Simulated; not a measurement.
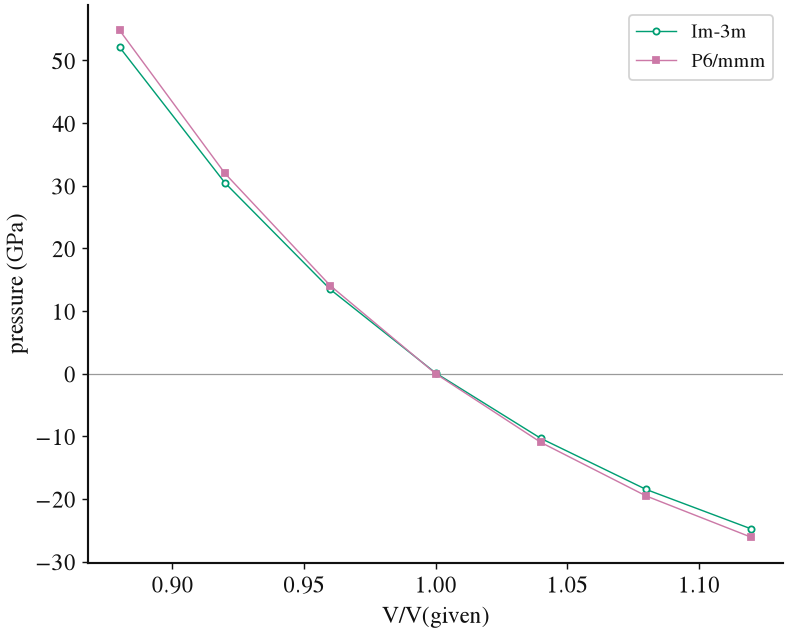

Figure. Pressure against V/V(given), with one curve for each structure, for Ir.

Settings that differ: Im-3m: k mesh 16×16×16; P6/mmm: k mesh 11×11×15; V(given) differs: Im-3m 15.20 Å³/atom, P6/mmm 15.11 Å³/atom.

The fitted equilibrium volumes, smallest first, are P6/mmm 15.09, Im-3m 15.19 Å³/atom. The fitted bulk moduli, smallest first, are Im-3m 295, P6/mmm 312 GPa. For Im-3m, the pressure falls from 52.09 GPa at V/V(given) 0.88 to −24.80 GPa at 1.12, and changes sign near 1.00. For P6/mmm, the pressure falls from 54.79 GPa at V/V(given) 0.88 to −26.13 GPa at 1.12, and changes sign near 1.00.

How it was computed, with an electronic-structure code: plane-wave DFT, scalar-relativistic PAW made under PBE with cores redone for the functional, no dispersion; the given relaxed cell is scaled uniformly, energy at zero smearing counts from the unscaled cell, pressure at the given Fermi-Dirac smearing is positive in compression. Level: revPBE, no spin polarisation.

- wave cutoff: 420 eV
- smearing width: 0.1 eV

One of the inputs:
```
crystal:
  lattice:
    - [4.208706962, 0.0, 0.0]
    - [-2.104353481, 3.6448471462, 0.0]
    - [0.0, 0.0, 2.6001228651]
  atoms:
    - { symbol: Ir, position: [0.0, 1.0, 0.0] }
    - { symbol: Ir, position: [0.3333333333, 0.6666666667, 0.5] }
    - { symbol: Ir, position: [0.6666666667, 0.3333333333, 0.5] }
hamiltonian:
  xc: revpbe
  pseudopotentials:
    kind: paw
    paw:
      Ir: "pseudopotentials/Ir.paw"
basis:
  ecutwfc: 420
  fft_grid_basis: typed
kpoints:
  mp_grid: { grid: [11, 11, 15], shift: [0, 0, 0] }
magnetization:
  spin_polarized: false
scf:
  occupations: { method: fermi_dirac, width: 0.1 }
output:
  stress: true
```

Run times: 14 timed runs behind this (revPBE equation of state) needed 0.79 to 8.3 s of wall time each (median 2.6 s), on 2 threads (processor not recorded). The program was a development build.
